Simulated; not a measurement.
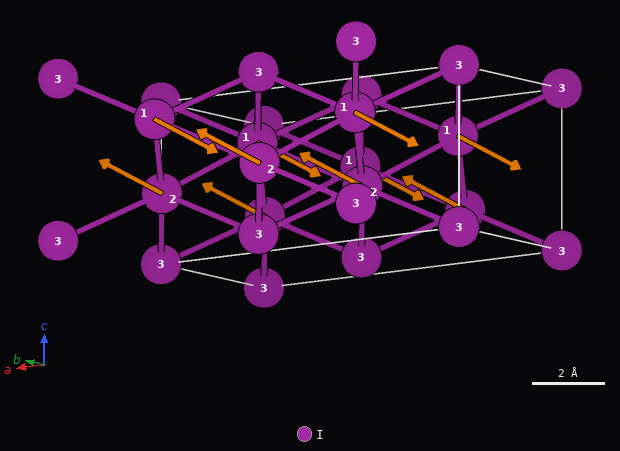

This is a relaxation of crystalline I (built on the Te_12 type). The starting structure is drawn; orange arrows show the displacements (the part carried along by the change of the cell is left out), 30 times their true length.

The picture is a ball-and-stick view of the conventional cell (2 times the calculation's cell), repeated 1 × 2 × 1 with one cell outlined, seen from a free direction. Lengths and directions refer to the drawn axes.

Case: Te type (C2/m, No. 12).

The calculation used DFT PBE, scalar-relativistic, plane waves, PAW. Set-up: plane-wave cutoff 420 eV; k-point mesh 10 × 10 × 10; occupations gaussian; smearing width 0.1 eV; no spin polarisation; cell and atoms relaxed; force threshold 0.01 eV/Å; at most 80 steps.

Q: What did the optimiser do to the structure, and how much energy did it gain?

A: The largest moves relative to the cell, 0.080 Å, are those of I1 and I2. I2 goes along [1 0 1]. The drawn cell changes as follows: a 9.735 → 8.139 Å (−16.4 %), b 5.452 → 6.119 Å (+12.2 %), c 4.552 → 6.345 Å (+39.4 %), β 91.9° → 105.3°; the volume changes by +26.2 %. Some distances before and after: I1–I2 3.731 → 2.970 Å, I1–I2 (another image) 3.492 → 4.147 Å, I1–I3 3.567 → 4.144 Å, I1–I3 (another image) 3.440 → 2.968 Å. The space group, which depends on the tolerance, stays C2/m (No. 12). The energy falls by 281 meV per atom in 23 accepted moves (27 points after the start). Largest force component: 0.15 eV/Å at the start, 0.0023 eV/Å at the end. Pressure: −1.09 GPa at the start and 0.00 GPa at the end. The line search rejected the trial step at point 7 of the run, counted from 0. The SCF was repeated 3 times at an unchanged geometry on a basis and grid sized afresh for the cell, which shifted the energy by 11.3 meV per atom at most.

Limits of the set-up: an odd number of electrons was run without spin polarisation, which fails if the electron would localise.

The PBE cell relaxation behind this (3 atoms in its input) took 19 min of wall time on one thread (processor not recorded). The program was a development build.
